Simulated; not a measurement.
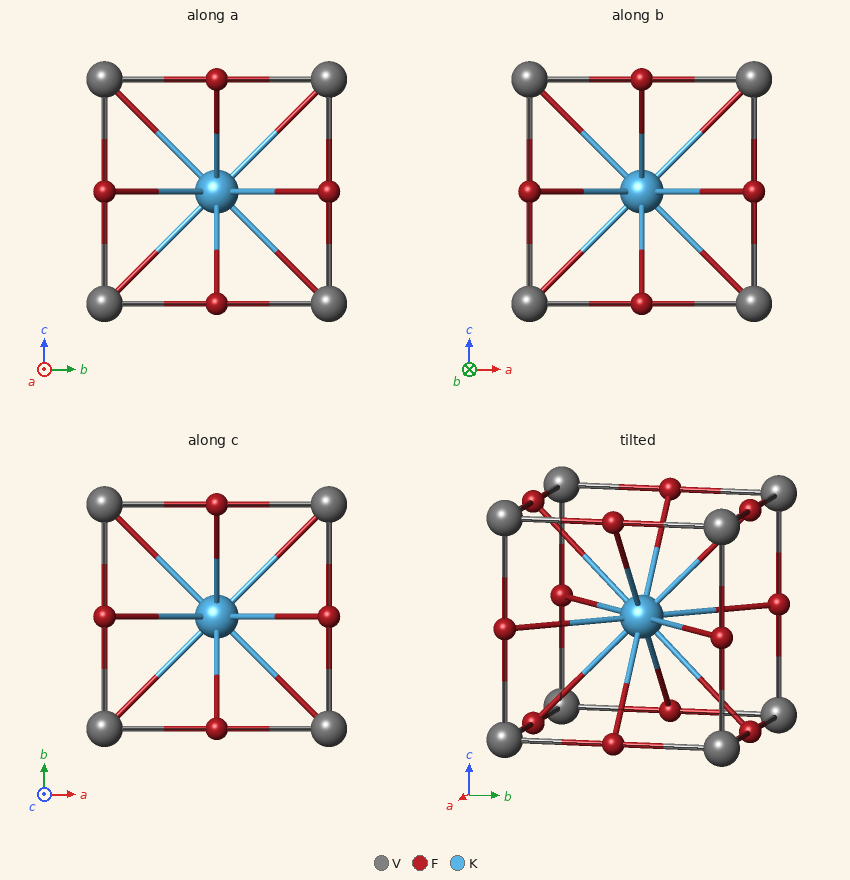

Crystal structure, ball-and-stick style, seen along the a axis, along the b axis, along the c axis and slightly off an axis. The conventional unit cell is drawn as a box.

Lattice parameters: a = 4.224 Å, b = 4.224 Å, c = 4.224 Å, α = 90.00°, β = 90.00°, γ = 90.00°.

Express the structure as a table of Wyckoff sites.

Space group Pm-3m (No. 221).
| atom | site | x | y | z |
| --- | --- | --- | --- | --- |
| V | 1a | 0.0000 | 0.0000 | 0.0000 |
| F | 3d | 0.5000 | 0.0000 | 0.0000 |
| K | 1b | 0.5000 | 0.5000 | 0.5000 |

This is a generated cell, made by putting these elements into a known structure type (the compound may or may not exist in this form), not relaxed. It was the input of a calculation with the program.

At this level of theory the cell isn't at rest (stretched, at -5 GPa), so its distances can differ from those at equilibrium, the more so the softer the solid.

The run behind this (10 atoms in its input) needed 47 s (wall time) on 2 threads (processor not recorded). The program was a development build.
